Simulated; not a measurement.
## Electronic structure of BaSrTi$_{2}$O$_{6}$ in real space

Input

```
crystal:
  lattice:
    - [3.9513020016, 0.0, 0.0]
    - [0.0, 3.9513020016, 0.0]
    - [0.0, 0.0, 7.8992839114]
  atoms:
    - { symbol: Ba, position: [0.0, 0.0, 0.0] }
    - { symbol: Ti, position: [0.5, 0.5, 0.2550472812] }
    - { symbol: O, position: [0.0, 0.5, 0.258305055] }
    - { symbol: O, position: [0.5, 0.0, 0.258305055] }
    - { symbol: O, position: [0.5, 0.5, 0.0] }
    - { symbol: Sr, position: [0.0, 0.0, 0.5] }
    - { symbol: Ti, position: [0.5, 0.5, 0.7449527188] }
    - { symbol: O, position: [0.0, 0.5, 0.741694945] }
    - { symbol: O, position: [0.5, 0.0, 0.741694945] }
    - { symbol: O, position: [0.5, 0.5, 0.5] }
kpoints:
  mp_grid: { grid: [4, 4, 2] }
  band_path:
    path:
      - [0.0, 0.0, 0.0]
      - [0.0, 0.5, 0.0]
      - [0.5, 0.5, 0.0]
      - [0.0, 0.0, 0.5]
      - [0.0, 0.5, 0.5]
      - [0.5, 0.5, 0.5]
    npoints: 1
hamiltonian:
  xc: pbe0
scf:
  occupations: { method: fixed }
  n_extra_bands: 6
output:
  forces: true
  stress: true
  eigenvalues: true
  write_density: true
  write_potential: true
  elf: true
  volumetric_format: npy
```

Below, planes, directions and counts refer to the conventional cell (a = 3.95 Å, b = 3.95 Å, c = 7.90 Å, α = 90.00°, β = 90.00°, γ = 90.00°).

Space group P4/mmm; a structure from a database of computed crystals, not necessarily the ambient phase; started from the cubic perovskite A host prototype, which need not be the ambient phase; computed pressure about −2 GPa in this cell; computed without spin polarisation.

All numbers below come from an electronic-structure code, DFT, PBE0, plane waves, PAW.

Core electrons are frozen (PAW), and the valence fields are smoothed inside the atomic spheres.

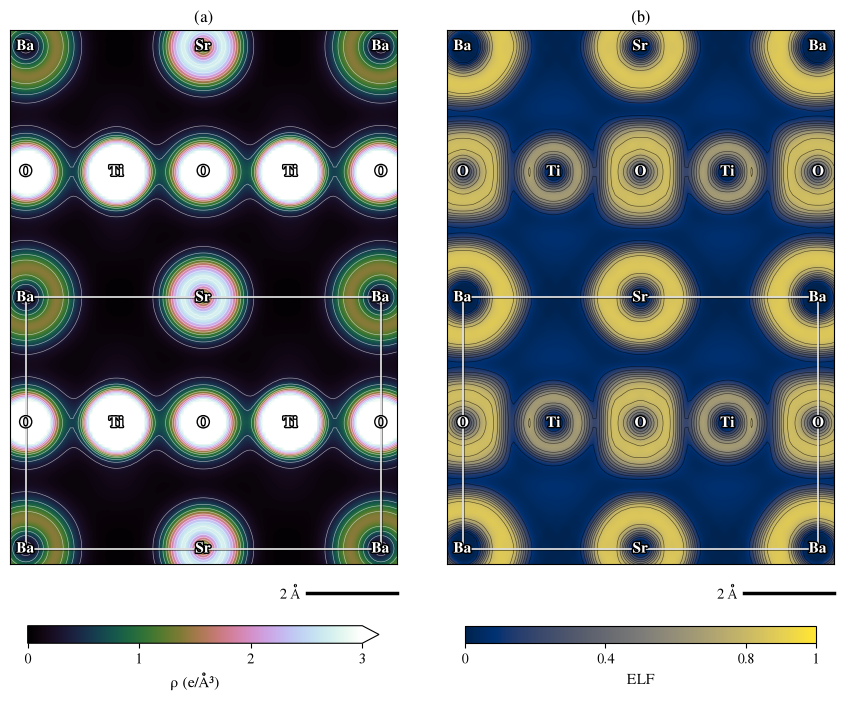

Figure 1. (a) valence pseudo-density; (b) electron localisation function on the (11̄0) plane of the conventional cell.

What does the map show?

Answer. Atoms in the plane: Ba, Ti, O and Sr.
Ti–O (1.93 Å): ρ at the midpoint is about 0.74 e/Å³; the ELF peaks at about 0.85 in the valence shell of O, 0.6 Å from its nucleus, and is about 0.20 at the midpoint: no shared electron pair shows on this line.
Ba–O (2.79 Å): ρ is about 0.21 e/Å³ halfway; the ELF is about 0.10 at the midpoint; an ionic contact with no shared pair.
Sr–O (2.79 Å): ρ at the midpoint is about 0.13 e/Å³; the ELF is about 0.05 at the midpoint (a closed-shell, largely ionic contact).
Between the atoms the lowest density in this plane is 0.03 e/Å³.
The features right at Ba, Ti and Sr lie inside the PAW spheres, where the map follows smoothed inner orbitals and isn't to be read closely.

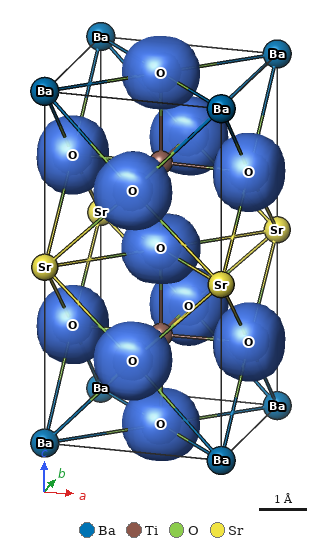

Figure 2. Isosurface of the ELF at 0.75 (blue), seen at an oblique angle. Core shells and regions of very low density are left out. Sticks mark near contacts.

Describe the localisation domains.

Answer. The ELF exceeds this value in six regions wrapped around O (the valence shell of each), counted in one cell of 10 atoms. Any copies at cell faces, edges or corners count once. Profiles from the grid: Sr–O (2.75 Å): the ELF is about 0.05 at the midpoint (a closed-shell, largely ionic contact).

Metal or insulator at this level of theory?

Answer. It is gapped, with a Kohn–Sham gap of 4.0 eV on the k-point mesh (the band edges may lie off the mesh, which would make the gap smaller).

Time and hardware: the PBE0 single point behind this (10 atoms in its input) took 35 s (wall time) on one NVIDIA H100 GPU, with 2 threads of AMD EPYC 7R13 (Zen 3). The machine was shared, and the program was a development build.
